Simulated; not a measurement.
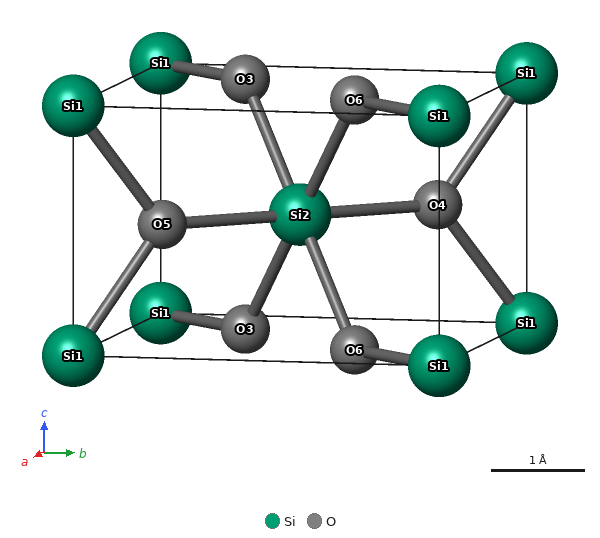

Figure 1. The structure (ball-and-stick view of the cell of the calculation, seen slightly off an axis; atoms are numbered from 1 in the order of the input). An atom can appear more than once, as a periodic image. Near neighbours in the periodic cell (some may lie outside the picture): Si has 6 O at 1.74 to 1.76 Å; O has 3 Si at 1.74 to 1.76 Å.

# Run report: SiO$_{2}$, band-structure calculation

The run: band-structure calculation of SiO$_{2}$ (P4₂/mnm, 6 atoms in the cell). Method and program: DFT, PBE, plane waves, PAW, no spin polarisation.

The structure was built on a prototype by a generator. The geometry comes from this level: r2SCAN (a point of a series of strains). It belongs to a series of runs on one base structure; here: epitaxial_xy strain -3.0%. Figures and captions count atoms from 1; the log counts them from 0 in places.

## Input file
```yaml
crystal:
  lattice:
    - [4.0596331347, 0.0, 0.0]
    - [0.0, 4.0596331347, 0.0]
    - [0.0, 0.0, 2.7142416427]
  atoms:
    - { symbol: Si, position: [0.0, 0.0, 0.0] }
    - { symbol: Si, position: [0.5, 0.5, 0.5] }
    - { symbol: O, position: [0.3036854415, 0.3036854415, 0.0] }
    - { symbol: O, position: [0.1963145585, 0.8036854415, 0.5] }
    - { symbol: O, position: [0.8036854415, 0.1963145585, 0.5] }
    - { symbol: O, position: [0.6963145585, 0.6963145585, 0.0] }
kpoints:
  mp_grid: { grid: [6, 6, 10] }
  band_path:
    path:
      - [0.0, 0.0, 0.0]
      - [0.0, 0.5, 0.0]
      - [0.5, 0.5, 0.0]
      - [0.0, 0.0, 0.5]
      - [0.0, 0.5, 0.5]
      - [0.5, 0.5, 0.5]
    npoints: 1
hamiltonian:
  xc: pbe
scf:
  occupations: { method: fermi_dirac, width: 0.02 }
  n_extra_bands: 5
output:
  forces: true
  stress: true
  eigenvalues: true
  write_density: true
  write_potential: true
  elf: true
  volumetric_format: npy
```

Run on 2 threads of AMD EPYC (Zen 3), 288 GiB of memory available, shared host.

Launch command:
```bash
dft run input.yaml --threads 2 --pin off --max-ram 20275MiB --backend cpu --events-out ev --progress --plain --runs-dir out
```

## Log
```
scf.n_extra_bands = 5 over 16 filled bands (N_el = 32.0): the run solves 21 bands
Engine: dft, x86_64-unknown-linux-gnu
Pseudopotentials: kind: paw
Pseudopotential: Si, paw, valence charge 4, recommended cutoff 420 eV (normal), Si.paw
Pseudopotential: O, paw, valence charge 6, recommended cutoff 420 eV (normal), O.paw
Functional definition: PBE
  parameter kappa = 0.804
  parameter beta = 0.06672455060314922
  exchange = pbe_x(kappa = kappa, mu = beta*pi^2/3)
  correlation = pbe_c(beta = beta)
Crystal: 6 atoms, lattice volume = 44.732 Å³
Basis set: ecut = 420 eV, 897 PW (Γ), exchange–correlation on 60×60×40 points (8 copies of the dense FFT grid, shifted against one another)
Bands: 21, of which v1, the nominal top of the filled ones, is band 16 counted from 1 (15 counted from 0)
Symmetry: 16 space group operations
Space group: P42/mnm (ITA 136), of the structure as read, at distance tolerance 3.5e-5 Å
k-points: 60 of 360
Non-local potential: Si, projectors of the file, l = 0: 2, l = 1: 2, l = 2: 2
Non-local potential: O, projectors of the file, l = 0: 2, l = 1: 2, l = 2: 1
PAW form: soft (Blöchl's): semilocal exchange-correlation on the pseudo side does not see the compensation charge
PAW one-centre angular grid: Si, 110 points (default); XC on 64 Gauss nodes
PAW one-centre angular grid: O, 110 points (default); XC on 64 Gauss nodes
Initial density: superposition of atomic densities (neutral atoms: chi_scale 0, normalization atom), corrected by the library's trained network
Initial wavefunctions: pseudopotential atomic-orbital guess
Functional: x = pbe(κ = 0.804, μ = 0.2195149727645171), c = pbe(β = 0.06672455060314922)
SCF iter   1: F=—  HF=-3546.708712 eV  |F-HF|=—  |Δ(HF+E_count)|=         —  Δρ=4.01e-3  dr2=3.16e-3  ethr=1.77e-3  ⟨swp⟩=6.8  Hψ=7101  notcnv=0
preconditioner: auto → none  [insulator: Δε(μ)=6.109 eV  Ē_g=18.820 eV  σ=0.020 eV  W_gap=1.00  n_scr=10 (ndim 8)  ℏωp=31.4 eV  f_vac=0.000  D(μ)=0.00/eV (n_scr^D=0)  ε∞_Penn≈3.8]
SCF iter   2: F=—  HF=-3546.708742 eV  |F-HF|=—  |Δ(HF+E_count)|=   2.98e-5  Δρ=1.67e-3  dr2=4.37e-4  ethr=9.87e-6  ⟨swp⟩=2.1  Hψ=2885  notcnv=0  defer=60
SCF iter   3: F=—  HF=-3546.708752 eV  |F-HF|=—  |Δ(HF+E_count)|=   9.91e-6  Δρ=7.78e-4  dr2=5.97e-5  ethr=1.37e-6  ⟨swp⟩=2.0  Hψ=1933  notcnv=0  defer=60
SCF iter   4: F=—  HF=-3546.708744 eV  |F-HF|=—  |Δ(HF+E_count)|=   7.47e-6  Δρ=2.45e-4  dr2=6.25e-6  ethr=1.87e-7  ⟨swp⟩=2.1  Hψ=2165  notcnv=0  defer=60
SCF iter   5: F=—  HF=-3546.708751 eV  |F-HF|=—  |Δ(HF+E_count)|=   7.11e-6  Δρ=4.01e-5  dr2=1.78e-7  ethr=1.95e-8  ⟨swp⟩=2.6  Hψ=2294  notcnv=0  defer=60
SCF iter   6: F=-3546.708752 eV  HF=-3546.708752 eV  |F-HF|=1.75e-9  |Δ(HF+E_count)|=   2.52e-7  Δρ=3.35e-6  dr2=1.30e-9  ethr=3.13e-10  ⟨swp⟩=11.9  Hψ=9385  notcnv=0
SCF 1 converged in 6 iterations: F = -3546.708752 eV  dr2 = 1.30e-9
  greatest PAW one-centre occupation: 0.863 electrons in one spin orbital (limit 2), on the O atom at site 5 (counted from 0), in its partial waves of l = 0
```

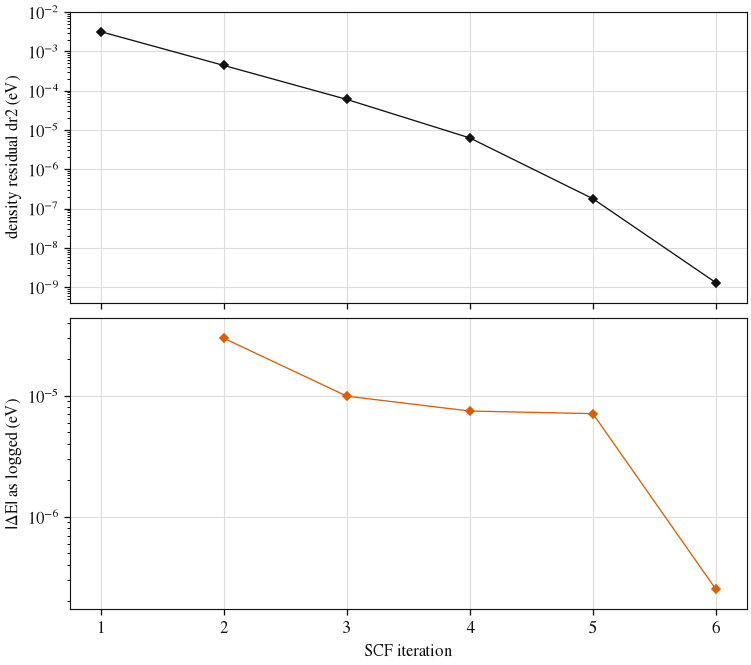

Figure 2. Convergence of the self-consistent field: density residual dr2 and size of the energy change against the SCF iteration. The residual falls at every step.

```
NSCF: frozen V_eff on 6 k-points
SCF converged after 6 iterations
Free energy (F): -3546.708752 eV
Harris-Foulkes:  -3546.708752 eV  (|F-HF|=1.75e-9)
Internal energy: -3546.708752 eV  (E = F + TS)
E sigma→0 (E₀):  -3546.708752 eV
Fermi energy:    14.365887 eV
--- Per-component energies (eV) ---
  E_band       = 84.530800
  E_kinetic    = 821.742346
  E_local      = -1183.108554  (includes V_loc(G=0)·N_el)
  E_nonlocal   = 237.808954
  E_hartree    = 422.030341
  E_xc         = -413.853886
  E_vxc        = -482.164185  (∫ρ·V_xc dr)
  E_paw        = -1662.877393  (= ΣΔE_a)
  E_vpaw       = -153.818407  (= ΣTr[D̂ρ^β])
  E_aug_tail   = 0.010095  (compensation charges beyond the density's cutoff)
  E_ewald      = -1768.460654
  E_smearing   = -0.000000  (= −TS)
  E_closure    = -0.000000  (closes the sum)
  Σ components = -3546.708752   (vs F -3546.708752, Δ=0.00e0)
--- Forces (eV/Å), atoms counted from 1 ---
  atom   1  Si     0.00000000     0.00000000     0.00000000
  atom   2  Si     0.00000000    -0.00000000     0.00000000
  atom   3  O     -0.02138166    -0.02138166     0.00000000
  atom   4  O      0.02138166    -0.02138166     0.00000000
  atom   5  O     -0.02138166     0.02138166     0.00000000
  atom   6  O      0.02138166     0.02138166     0.00000000
  max |Σ_I F_I| component: 1.73e-17 eV/Å
--- Stress (GPa, compression-positive) ---
       29.001947       0.000000       0.000000
        0.000000      29.001947       0.000000
        0.000000       0.000000      11.072179
  P = ⅓ Tr σ = 23.0254 GPa (230.254 kbar)
--- Band table (eV; the first three rows and the last of 60) ---
  k-point 0: bands = ["-11.6243", "-7.7307", "-7.7307", "-7.2551", "0.0671", "4.7043", "4.8682", "4.8682", "5.2796", "6.1418", "7.8920", "7.8920", "8.7268", "10.4495", "10.4495", "11.3172", "17.4145", "17.5838", "19.4920", "19.4920", "22.4842"]
  k-point 1: bands = ["-11.4933", "-7.6689", "-7.6689", "-7.2671", "0.1098", "4.8478", "4.9742", "4.9742", "4.9840", "5.9240", "7.4607", "7.4607", "8.2893", "10.3410", "10.3410", "11.1628", "17.9166", "18.2901", "20.0873", "20.0873", "21.6995"]
  k-point 2: bands = ["-11.1098", "-7.5006", "-7.5006", "-7.3487", "0.2256", "4.4299", "5.2091", "5.2708", "5.2794", "5.2794", "6.4676", "6.4676", "7.3870", "10.0033", "10.0033", "10.6970", "18.9393", "20.0007", "21.3634", "21.5484", "21.5484"]
  k-point 59: bands = ["-8.4492", "-8.4492", "-7.3055", "-7.3055", "0.1612", "0.1612", "2.7823", "2.7823", "6.7612", "6.7612", "6.9139", "6.9139", "9.6928", "9.6928", "9.6998", "9.6998", "19.0287", "19.0287", "22.9357", "22.9357", "23.2121"]
```

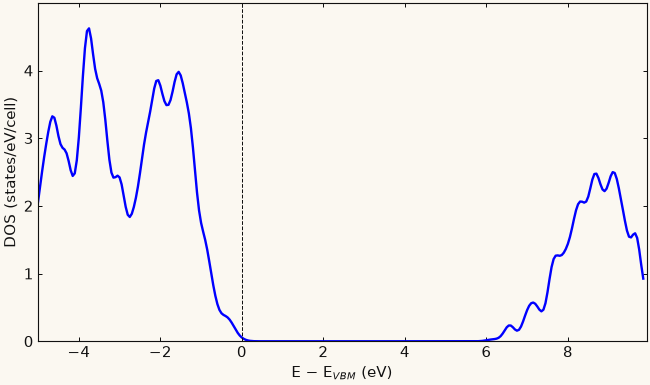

Figure 3. Density of states (the curve is built from the levels of the k mesh with Gaussians 0.3 eV wide, which also blur the band edges), with energies from the valence-band top. There is a gap of 6.10 eV on the k-point mesh. Small ripples come from the finite k-point mesh.

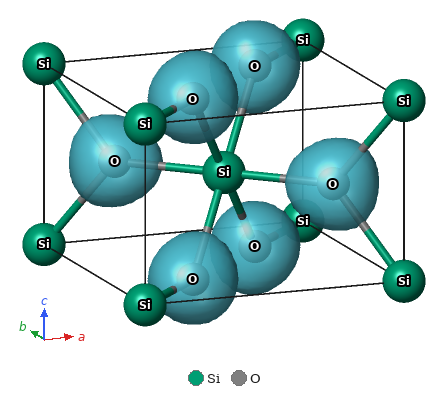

Figure 4. Isosurface of the valence charge density (pseudo) at 1.5 e/Å³ (cyan), seen slightly off an axis. Sticks mark near contacts. The outline is the cell set on symmetry axes. At this value the density breaks into separate islands; it holds about 50 % of the electrons treated as valence. It is pinched off along the Si–O (1.74 Å) contacts. On the grid the lowest density along these lines, outside the cores, is 0.74 e/Å³ (Si–O, 1.74 Å). The plotted fields are those of the smooth pseudo-waves, so they aren't physical inside the PAW spheres.

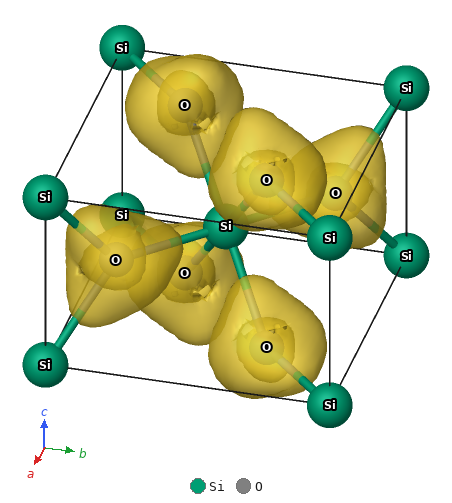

Figure 5. Isosurface of the electron localisation function at 0.75 (yellow), seen at an oblique angle. Core shells and regions of very low density are left out. Sticks mark near contacts. The outline is the cell set on symmetry axes.

## Summary

- outcome: converged
- space group (tolerance 0.01 Å): P4₂/mnm (136)
- electrons treated: 32
- free energy: −3546.7088 eV
- Fermi energy: 14.366 eV
- gap on the k-point mesh: 6.10 eV
- pressure: 23.03 GPa
- largest force (length of the vector): 0.030 eV/Å
- wall time: 1.5 s (CPU time 2.8 s)
- peak memory: 0.55 GiB
